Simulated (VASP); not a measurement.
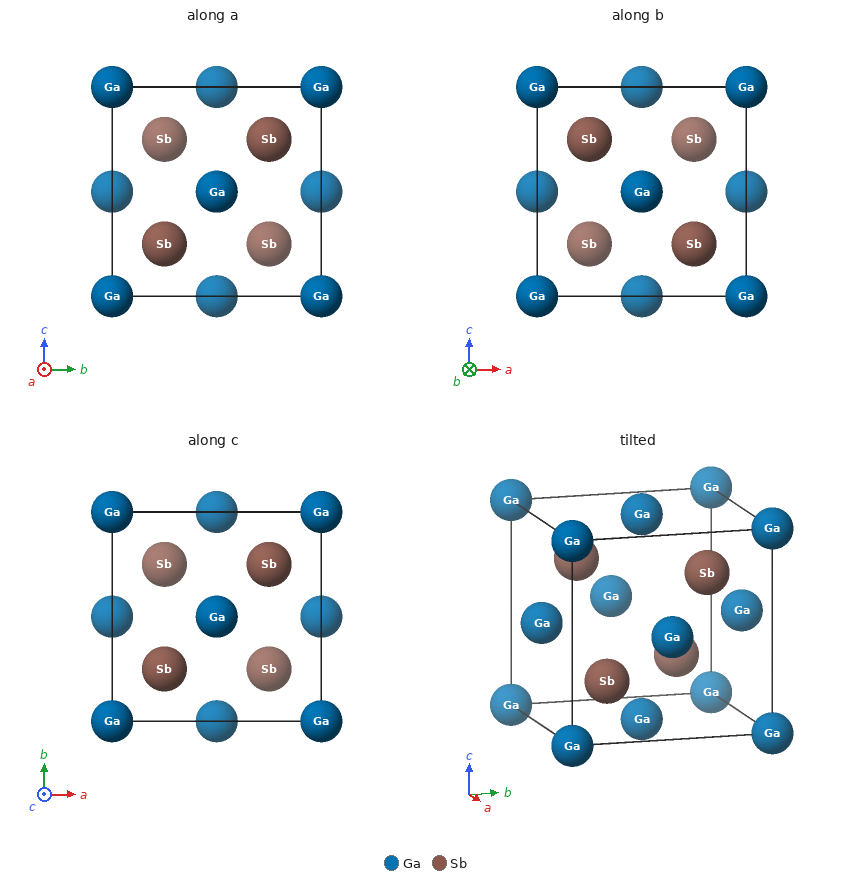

Spheres-only model, viewed along the a axis, along the b axis, along the c axis and slightly off an axis. The wireframe shows the conventional unit cell.

Lattice parameters: a = 6.0533 Å, b = 6.0533 Å, c = 6.0533 Å, α = 90.000°, β = 90.000°, γ = 90.000°.

Transcribe the picture into a CIF in P1 with every atom of the cell.

Answer.
```cif
data_structure
_symmetry_space_group_name_H-M 'P 1'
_symmetry_Int_Tables_number 1
_cell_length_a 6.0533
_cell_length_b 6.0533
_cell_length_c 6.0533
_cell_angle_alpha 90.000
_cell_angle_beta 90.000
_cell_angle_gamma 90.000
_cell_volume 221.80
loop_
_atom_site_label
_atom_site_type_symbol
_atom_site_fract_x
_atom_site_fract_y
_atom_site_fract_z
_atom_site_occupancy
Ga1 Ga 0.0000 0.0000 0.0000 1
Sb1 Sb 0.2500 0.2500 0.7500 1
Ga2 Ga 0.0000 0.5000 0.5000 1
Sb2 Sb 0.2500 0.7500 0.2500 1
Ga3 Ga 0.5000 0.0000 0.5000 1
Sb3 Sb 0.7500 0.2500 0.2500 1
Ga4 Ga 0.5000 0.5000 0.0000 1
Sb4 Sb 0.7500 0.7500 0.7500 1
```

The model was built from a structure type filled with these elements by a generator (whether the compound takes this form wasn't checked). The geometry was optimised with DFT, LDA, plane waves, PAW in VASP.

Run time: the LDA relaxation behind this (2 atoms in its input) took 22 s on one MPI rank of Intel Xeon Platinum 8488C. The command was `mpirun -np 1 vasp_std`. The host was shared with other jobs, which can slow a run.
